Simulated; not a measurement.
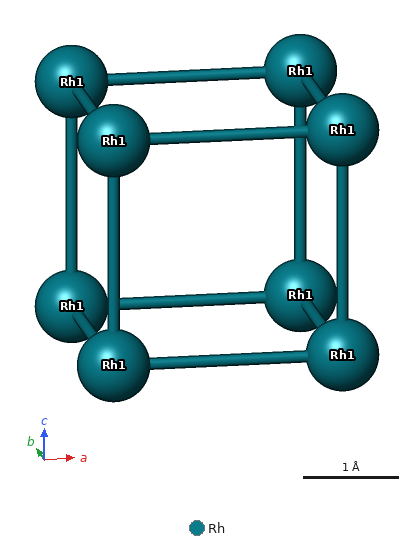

**Figure 1.** The input geometry of run A (ball-and-stick view of the cell of the calculation, seen slightly off an axis; atoms are numbered from 1 in the order of the input). Near neighbours in the crystal (not all of them lie inside the picture): Rh has 6 Rh at 2.45 Å.

## Mending a single-point calculation on Rh

System: Rh (Pm-3m, 1 atom in the cell).
Method of run A: DFT, PBE, all-electron LAPW.

Text and figures count atoms from 1; the logs count them from 0 in places.

**Input, run A**
```yaml
crystal:
  lattice:
    - [2.4496194158, 0.0, 0.0]
    - [0.0, 2.4496194158, 0.0]
    - [0.0, 0.0, 2.4496194158]
  atoms:
    - { symbol: Rh, position: [0.0, 0.0, 0.0] }
kpoints:
  mp_grid: { grid: [15, 15, 15] }
scf:
  max_iter: 75
hamiltonian:
  xc: pbe
  pseudopotentials: { kind: all_electron, lapw: { basis_error: 0.001 } }
output:
  forces: true
  stress: true
  eigenvalues: true
  populations: true
```

Command:
```bash
dft run input.yaml --threads 1 --pin off --max-ram 2048MiB --backend cpu --events-out ev --progress --plain --runs-dir out
```

Hardware: 1 thread of Arm Neoverse V2, 24 GiB of memory available, shared host.

**Output (run A)**
```
Error: YAML parse error: `scf.occupations.method` is required: fixed only where the cell keeps a band gap throughout the run, explicit beside scf.occupations.values (under evaluate: without them), else a smearing such as fermi_dirac (scf.occupations.width is optional; its entry in the input reference gives the default)
```

Q: What should be changed in this input?

A: A setting was made wrong on purpose: no occupation method (`scf.occupations`). The program refused the input: “YAML parse error: `scf.occupations.method` is required: fixed only where the cell keeps a band gap throughout the run, explicit beside scf.occupations.values (under evaluate: without them), else a smearing such as fermi_dirac (scf.occupations.width is optional; its entry in the input reference gives the default)”

A run of the same system that converges differs from this input as follows (lines with − go, lines with + come):
```diff
-  max_iter: 75
+  occupations: { method: fermi_dirac, width: 0.1 }
```

**Output, shortened to warnings, some set-up lines, iterations and results (run B)**
```
Basis set: ecut = 338.7569347811995 eV, 203 PW (Γ), exchange–correlation at level 2
Symmetry: 48 space group operations
k-points: 120 of 3375
Initial density: superposition of atomic densities (chi_scale 0.1, normalization cell)
[...]
SCF iter   1: F=—  HF=-130186.653485 eV  |F-HF|=—  |Δ(HF+E_count)|=         —  Δρ=3.60e-2  dr2=1.43e-1  ethr=4.31e-4  ⟨swp⟩=2.8  Hψ=15883  notcnv=0
SCF iter   2: F=—  HF=-130186.448075 eV  |F-HF|=—  |Δ(HF+E_count)|=   2.05e-1  Δρ=8.32e-3  dr2=2.02e-3  ethr=6.10e-6  ⟨swp⟩=2.0  Hψ=12900  notcnv=0
SCF iter   3: F=—  HF=-130186.411728 eV  |F-HF|=—  |Δ(HF+E_count)|=   3.63e-2  Δρ=6.68e-3  dr2=3.45e-3  ethr=6.10e-6  ⟨swp⟩=3.0  Hψ=8274  notcnv=0
SCF iter   4: F=—  HF=-130186.413589 eV  |F-HF|=—  |Δ(HF+E_count)|=   1.86e-3  Δρ=1.03e-3  dr2=7.22e-5  ethr=6.10e-6  ⟨swp⟩=3.0  Hψ=7467  notcnv=0
SCF iter   5: F=—  HF=-130186.413700 eV  |F-HF|=—  |Δ(HF+E_count)|=   1.11e-4  Δρ=8.10e-5  dr2=3.32e-7  ethr=2.19e-7  ⟨swp⟩=3.0  Hψ=7620  notcnv=0
SCF iter   6: F=-130186.413702 eV  HF=-130186.413702 eV  |F-HF|=3.96e-9  |Δ(HF+E_count)|=   2.13e-6  Δρ=3.45e-6  dr2=5.41e-10  ethr=1.00e-9  ⟨swp⟩=3.0  Hψ=7844  notcnv=0
SCF 1 converged in 6 iterations: F = -130186.413702 eV  dr2 = 5.41e-10
SCF converged after 6 iterations
Free energy (F): -130186.413702 eV
Harris-Foulkes:  -130186.413702 eV  (|F-HF|=3.96e-9)
Internal energy: -130186.362903 eV  (E = F + TS)
E sigma→0 (E₀):  -130186.388303 eV
Entropy (-TS):   -0.050799 eV (-50.799 meV/atom)
Fermi energy:    22.749643 eV
--- Per-component energies (eV) ---
  E_band       = -5551.292685
  E_kinetic    = 135625.501783
  E_xc         = -3781.607537
  E_electrostatic = -262030.257150  (all electrons and nuclei)
  E_smearing   = -0.050799  (= −TS)
  E_closure    = 0.000000  (closes the sum)
  E_atoms      = -130180.026586  (free atoms, spherical and without spin; not in F)
  Σ components = -130186.413702   (vs F -130186.413702, Δ=0.00e0)
  Basis errors (estimates in eV, not in F): energy 3.4e-4 per atom: plane waves 3.1e-4 (1.7e-4 summed), levels above the bands 4.1e-87, relativity 9.9e-8, radial functions 2.9e-5, core shells 2.0e-7; eigenvalues (radial functions only) 3.0e-6; not estimated: angular momenta, meshes, grids; target …
--- Forces (eV/Å), atoms counted from 1 ---
  atom   1  Rh    -0.00000000     0.00000000     0.00000000
  max |Σ_I F_I| component: 8.22e-32 eV/Å
--- Stress (GPa, compression-positive) ---
       24.966924       0.000000       0.000000
        0.000000      24.966924       0.000000
        0.000000       0.000000      24.966924
  P = ⅓ Tr σ = 24.9669 GPa (249.669 kbar)
--- Löwdin populations: 1 site ---
  site symbol       q [e]
     0     Rh     44.9367
  spilling = 0.001407 (of n_electrons = 45.000000)
```

**The two runs side by side**

| quantity | run A | run B |
| --- | --- | --- |
| outcome | refused | converged |
| free energy per atom (eV) | – | −130186.4137 |
| pressure (GPa) | – | 24.97 |
| volume per atom (Å³) | – | 14.70 |
| largest force (eV/Å) | – | 0.000 |
| SCF iterations | – | 6 |
| irreducible k-points | – | 120 |
| plane waves at Γ | – | 203 |

Notes on run B: The cell is under a pressure of 25 GPa at this level, so it is not at its volume of zero pressure.
